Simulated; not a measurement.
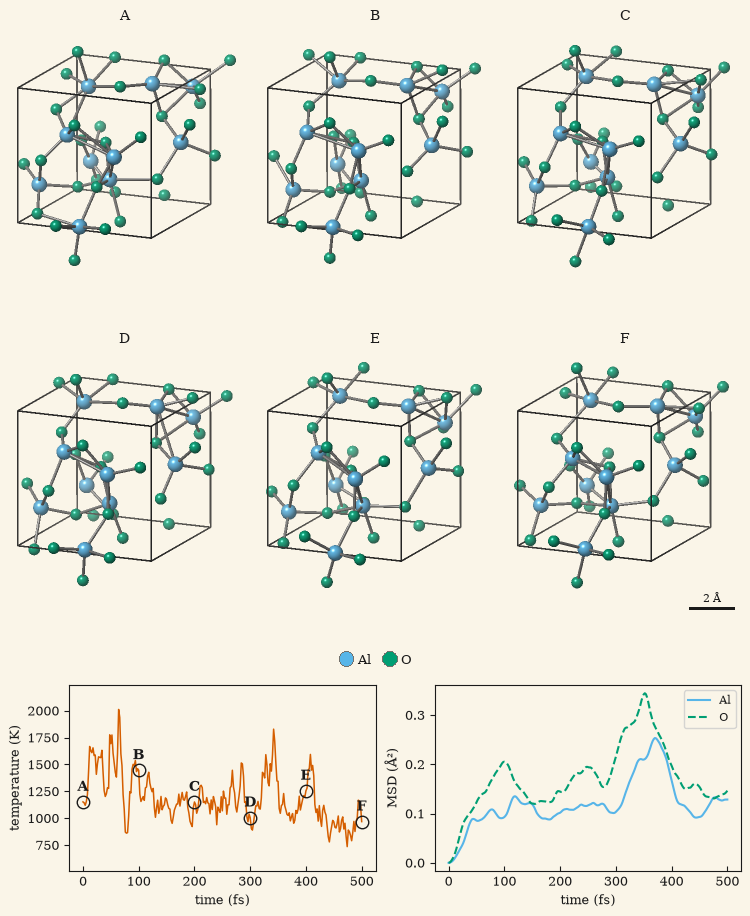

A Born-Oppenheimer molecular dynamics run of an amorphous cell of composition Al2O3 (25 atoms in the cell), 500 fs long. It starts from the last geometry of an earlier run, with fresh velocities. Frames (A at 0 fs, B at 100 fs, C at 200 fs, D at 300 fs, E at 400 fs, F at 500 fs) and the history of the run. The picture is a ball-and-stick view of the simulation cell, seen slightly off an axis. Bonds to atoms that aren't drawn are left out.

These are results of DFT PBE, scalar-relativistic, plane waves, PAW, not measurements. Set-up: plane-wave cutoff 420 eV; k-point mesh 1 × 1 × 1; Fermi-Dirac smearing 0.103 eV; volume 1.05 times that of the reference crystal; set temperature 1200 K; time step 2 fs.

What do the frames and curves show?

In the second half of the run the atoms are, in the root-mean-square, this far from where they began (common drift taken out): O 0.45 Å, Al 0.38 Å. Against the typical shortest distance between atoms in the first frame, about 1.7 Å these are wide excursions, but the first-neighbour bonds of the start all hold: the network flexes, or its layers or units shift against each other, without breaking. The mean temperature in the second half is 1132 K (standard deviation 212 K). The potential energy in the second half lies on average 132 meV per atom below the first frame. The mean pressure there is 13.2 GPa.

Limits of the set-up: the periodic images lie only 6.3 Å apart, so the values are limited by the cell's size.

The run took 3.3 min on 2 threads of Arm Neoverse V1 (shared host), peak memory 0.36 GiB.
